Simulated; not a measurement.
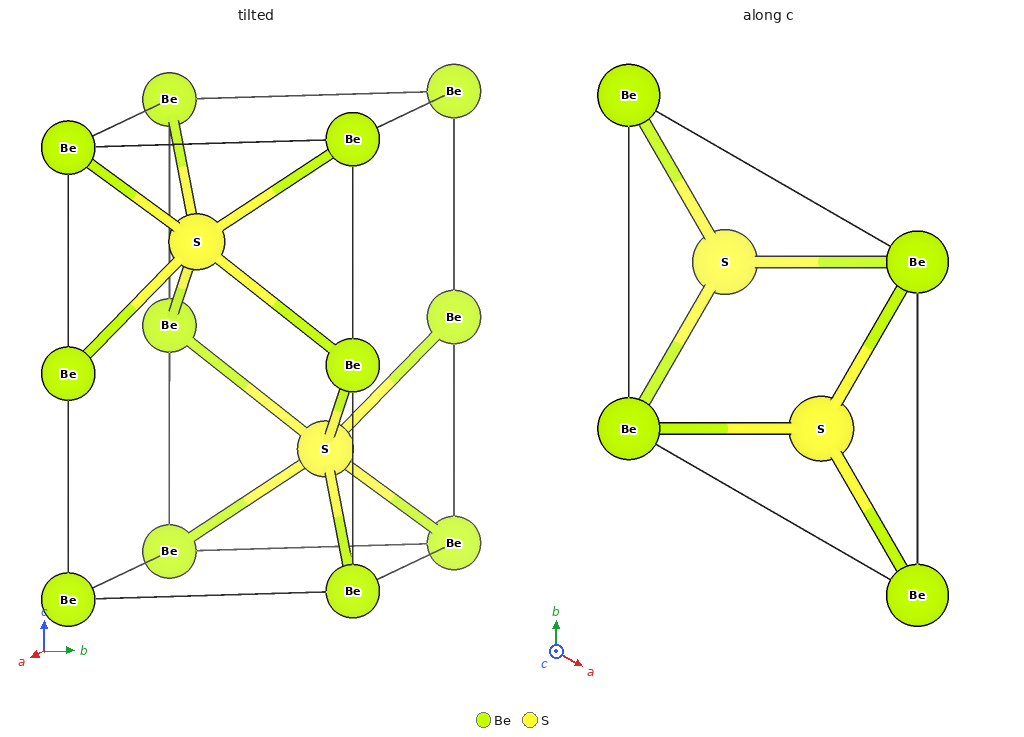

View slightly off an axis and along the c axis, drawn as a ball-and-stick model. The edges of the conventional unit cell are marked.

BeS, nickel arsenide (NiAs) type, space group P6_3/mmc (No. 194), a = 3.300 Å, b = 3.300 Å, c = 5.255 Å, α = 90.00°, β = 90.00°, γ = 120.00°. Starting structure: a structure type filled with these elements by a generator (whether the compound takes this form wasn't checked). Earlier steps of the study, as a rule a relaxation of our own, may have changed the cell and positions, so they can lie some per cent off the listed ones. An electronic-structure calculation with the program was run on it.

This one geometry was computed with an electronic-structure code (DFT, plane waves, PAW) at six levels of theory: LDA, r2SCAN, PBE, LC-wPBE, PBE0 and HSE06. It was relaxed beforehand with r2SCAN.

Q: Which level gives the highest pressure at this volume, and what does that say about its equilibrium volume?

A: Highest: r2SCAN (0.0 GPa) and PBE (-0.1 GPa), which points to the largest equilibrium volume. Lowest, with the smallest volume: LDA (-5.4 GPa). Levels within 0.5 GPa of each other can't be told apart.

Q: How does the band gap change with the level of theory?

A: LDA: a gap of 1.45 eV, indirect; PBE: a gap of 1.46 eV, indirect; r2SCAN: a gap of 1.81 eV, indirect; HSE06: a gap of 2.26 eV, indirect; PBE0: a gap of 2.98 eV, indirect; LC-wPBE: a gap of 7.09 eV, indirect.

Q: Collect the results in a table.

A:
| level | cutoff (eV) | k-mesh of the run's cell | gap (eV) | pressure (GPa) |
| --- | --- | --- | --- | --- |
| LDA | 420 | 12×12×6 | 1.45 | -5.4 |
| r2SCAN | 500 | 12×12×6 | 1.81 | 0.0 |
| PBE | 420 | 12×12×6 | 1.46 | -0.1 |
| LC-wPBE | 420 | 6×6×4 | 7.09 | -3.1 |
| PBE0 | 420 | 6×6×4 | 2.98 | -1.7 |
| HSE06 | 420 | 6×6×4 | 2.26 | -1.8 |

Gaps are taken on the k-mesh, the band path or extra points of each run.

Wall times with 4 atoms in the input: LDA single point, 1.9 s; PBE band structure, 2.3 s; r2SCAN single point, 4.6 s; LC-wPBE single point, 20 s; PBE0 single point, 35 s; HSE06 single point, 36 s. They ran on 2 threads of Arm Neoverse V1. Launch command: `dft run input.yaml --threads 2 --pin off --max-ram 2211MiB --backend cpu --events-out ev --progress --plain --runs-dir out`. This isn't a like-for-like benchmark. The hosts were shared, so the times are rough. The program was a development build.
